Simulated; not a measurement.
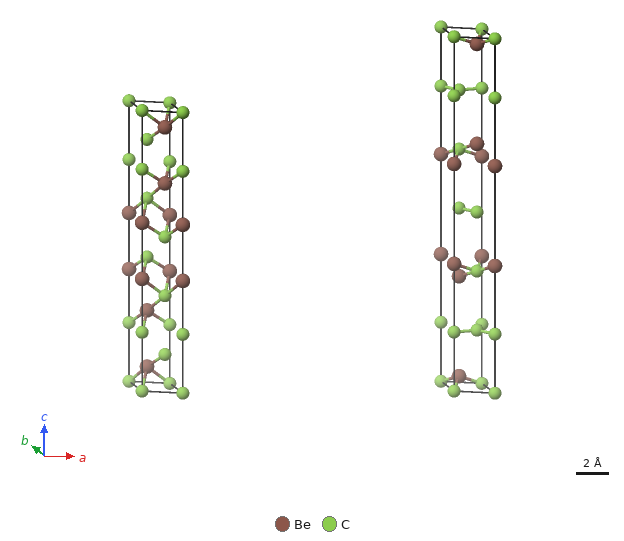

Two geometries of a crystal of Be2C3 (built on the tetradymite_166 type) (coarse preliminary run), drawn at one scale. One is the start of a relaxation, the other its converged end. A ball-and-stick model of the conventional cell (3 times the calculation's cell), seen slightly off an axis. Lengths and directions refer to the drawn axes.

All numbers below come from an electronic-structure code, DFT PBE, scalar-relativistic, plane waves, PAW. Settings: plane-wave cutoff 420 eV; k-point mesh 6 × 6 × 6; occupations gaussian; smearing width 0.1 eV; no spin polarisation; cell and atoms relaxed; force threshold 0.04 eV/Å; at most 70 steps.

Which geometry has the lower energy?

Answer. The right one is the relaxed one. Case: tetradymite type (R-3m, No. 166). Over 17 accepted moves (20 points after the start) the energy falls by 7.459 eV per cell of the calculation. Largest force component: 3.8 eV/Å at the start, 0.025 eV/Å at the end. Pressure: −10.66 GPa at the start and 0.11 GPa at the end. The SCF was repeated 3 times at an unchanged geometry on a basis and grid sized afresh for the cell, which shifted the energy by 43.5 meV per cell of the calculation at most. The largest moves relative to the cell, 1.01 Å, are those of C atoms. Largest moves by element: C 1.01 Å, Be 0.96 Å. The volume changes by +26.8 %, with a = b 2.675 → 2.680 Å (+0.2 %), c 18.599 → 23.486 Å (+26.3 %). Among the contacts that change: Be–C 1.875 → 3.656 Å, C–C 2.219 → 1.547 Å, Be–C 1.980 → 1.661 Å. New near contacts form: C–C (2.22 → 1.55 Å). Near contacts open: Be–C (1.87 → 3.66 Å). Among the angles between lasting bonds that change: Be–C–Be 85.0° → 107.6°, Be–C–Be 95.0° → 72.4°, C–Be–C 85.0° → 107.6°. The space group stays R-3m (No. 166).

Timing: the PBE cell relaxation behind this (5 atoms in its input) took 36 s on one thread of Arm Neoverse V1, with a peak memory of 0.31 GiB. The command was `dft run input.yaml --threads 1 --pin off --max-ram 2560MiB --backend cpu --events-out ev --progress --plain --runs-dir out`. The host was shared, and the program was a development build.
